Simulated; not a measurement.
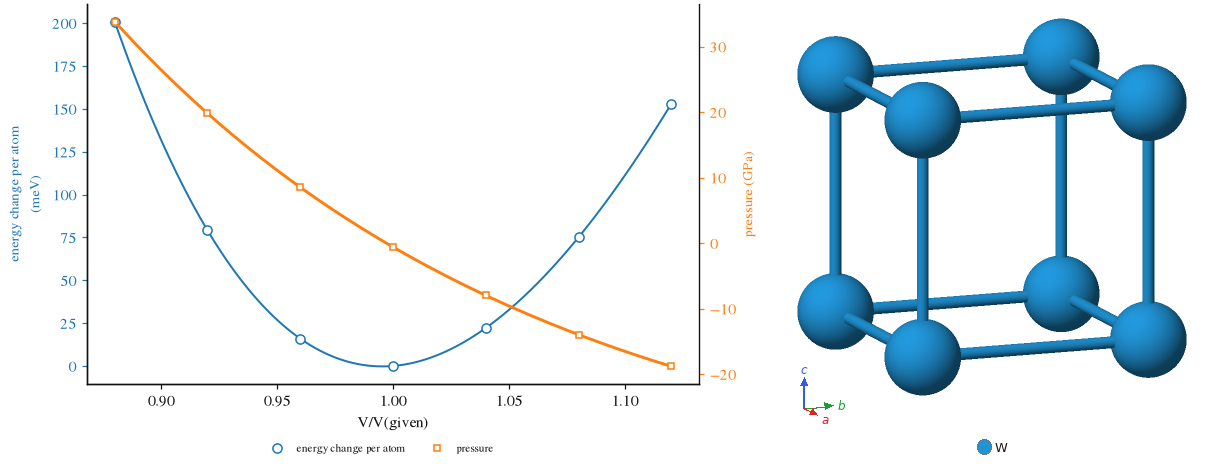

Energy change per atom and pressure against V/V(given) for W, space group Pm-3m (No. 221). The conventional cell is drawn beside the plot.

V(given) is 18.54 Å³/atom.

A third-order Birch–Murnaghan fit gives V0 = 18.45 Å³/atom, B0 = 209 GPa and B′ = 4.3. The energy change per atom is 201 meV at V/V(given) 0.88 and 153 meV at 1.12; the lowest computed point is at V/V(given) 1.00 (0 meV). The pressure falls from 33.82 GPa at V/V(given) 0.88 to −18.83 GPa at 1.12, and changes sign near 1.00.

How it was computed, with an electronic-structure code: plane-wave DFT, scalar-relativistic PAW made under PBE with cores redone for the functional, no dispersion; the given relaxed cell is scaled uniformly, energy at zero smearing counts from the unscaled cell, pressure at the given Fermi-Dirac smearing is positive in compression. Level: revPBE, no spin polarisation.

wave cutoff 420 eV; smearing width 0.1 eV; k mesh 13×13×13.

Cell as given: a = 2.647 Å, b = 2.647 Å, c = 2.647 Å, α = 90.00°, β = 90.00°, γ = 90.00°; 1 atom.

Run times: 7 timed runs behind this (revPBE equation of state) took 0.76 to 1.8 s of wall time each (median 0.94 s), on 2 threads (processor not recorded). The program was a development build.
